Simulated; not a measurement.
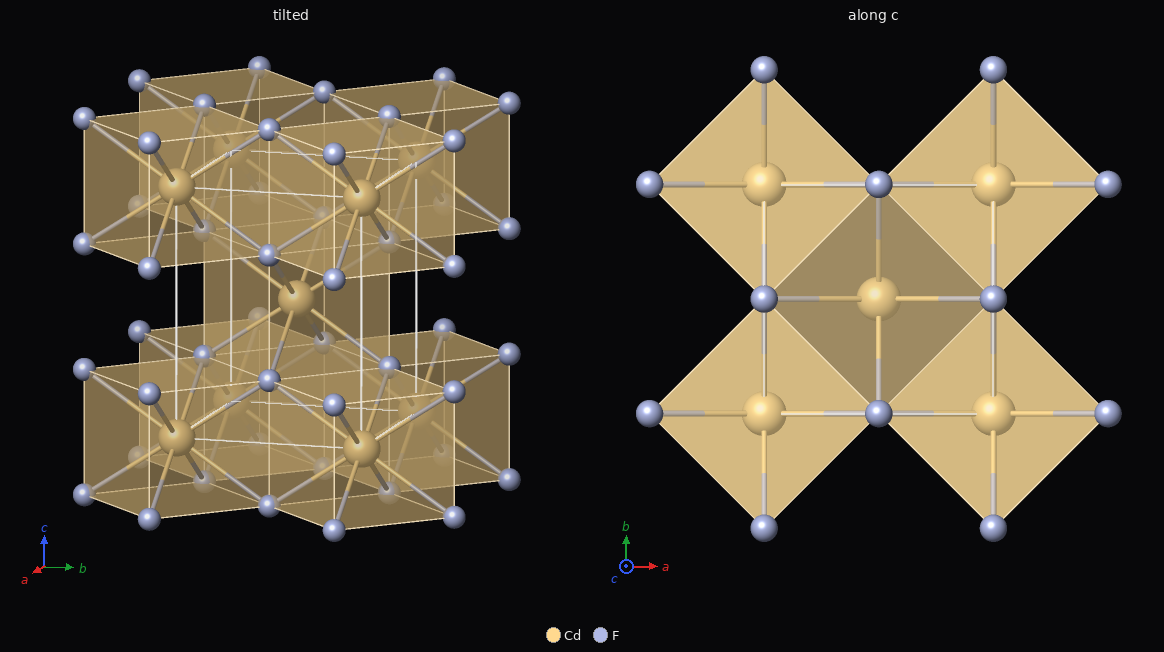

The image is a polyhedral drawing of a crystal, viewed slightly off an axis and along the c axis. The edges of the conventional unit cell are marked. Some atoms of the next cells are drawn as well.

CdF2, space group I4/mmm (No. 139), a = 3.952 Å, b = 3.952 Å, c = 5.250 Å, α = 90.00°, β = 90.00°, γ = 90.00°. The model was built from a structure type filled with these elements by a generator (whether the compound takes this form wasn't checked). The cell was then strained or its atoms displaced on purpose. It was the input of a calculation with the program.

This one geometry was computed with an electronic-structure code (DFT, plane waves, PAW) at three levels of theory: r2SCAN, HSE06 and PBE. It was relaxed with r2SCAN and then strained.

Q: Which level gives the highest pressure at this volume, and what does that say about its equilibrium volume?

A: Highest: PBE (0.4 GPa), which points to the largest equilibrium volume. Lowest, with the smallest volume: r2SCAN (-4.8 GPa). Levels within 0.5 GPa of each other can't be told apart.

Q: How does the band gap change with the level of theory?

A: PBE: a gap of 2.79 eV, indirect; r2SCAN: a gap of 3.48 eV, indirect; HSE06: a gap of 4.88 eV, indirect.

Q: Collect the results in a table.

A:
| level | cutoff (eV) | k-mesh of the run's cell | gap (eV) | pressure (GPa) |
| --- | --- | --- | --- | --- |
| r2SCAN | 500 | 8×8×8 | 3.48 | -4.8 |
| HSE06 | 420 | 6×6×6 | 4.88 | -3.0 |
| PBE | 420 | 8×8×8 | 2.79 | 0.4 |

Gaps are taken on the k-mesh, the band path or extra points of each run.

Wall times with 3 atoms in the input: PBE single point, 1.5 s; r2SCAN single point, 3.5 s; HSE06 single point, 59 s. They ran on 4 threads of Arm Neoverse N1. Launch command: `dft run input.yaml --threads 4 --pin off --max-ram 3686MiB --backend cpu --events-out ev --progress --plain --runs-dir out`. The times give a sense of scale, and aren't a controlled comparison. The hosts were shared, so the times are rough. The program was a development build.
